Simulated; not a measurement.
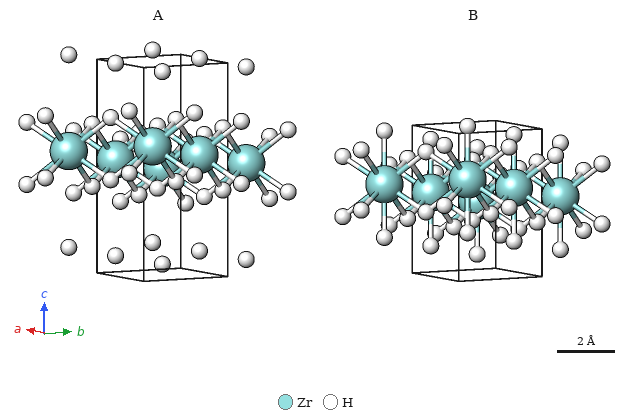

Two geometries of a crystal of ZrH6 (a generated structure, set up in P4/mmm) (coarse preliminary run), drawn at one scale. One is the start of a relaxation, the other its converged end. Style: ball-and-stick. Shown: the cell of the calculation, repeated 3 × 2 × 1 with one cell outlined, from a free direction.

Level of theory: DFT PBE, scalar-relativistic, plane waves, PAW. Settings: plane-wave cutoff 420 eV; k-point mesh 6 × 6 × 4; occupations gaussian; smearing width 0.1 eV; no spin polarisation; cell and atoms relaxed; force threshold 0.04 eV/Å; at most 70 steps.

**Which geometry has the lower energy?**

Structure A is the relaxed one. The largest moves relative to the cell, 0.68 Å, are those of H atoms. Zr stays in place. The drawn cell changes as follows: a = b 3.361 → 3.390 Å (+0.9 %), c 5.241 → 7.580 Å (+44.6 %); the volume changes by +47.1 %. Some distances before and after: H–Zr 1.890 → 3.415 Å, H–H 1.461 → 0.750 Å, H–Zr 1.991 → 2.022 Å, Zr–Zr 3.361 → 3.390 Å. New near contacts form: H–H (1.46 → 0.75 Å). Near contacts open: H–Zr (1.89 → 3.41 Å). The space group stays P4/mmm (No. 123). After 15 accepted moves (18 points after the start) the energy has fallen by 1.710 eV per cell of the calculation. Largest force component: 1.5 eV/Å at the start, 0.025 eV/Å at the end. The pressure goes from 5.09 to 0.03 GPa. The line search rejected the trial step at point 5 of the run, counted from 0. At 2 points the geometry stayed and the basis and grid were re-selected for the new cell (energy shift of 62.0 meV per cell of the calculation at most each time). Cost: 28 s on 1 thread of Intel(R) Xeon(R) 6975P-C (Granite Rapids), with other jobs on the host, peak memory 0.39 GiB.
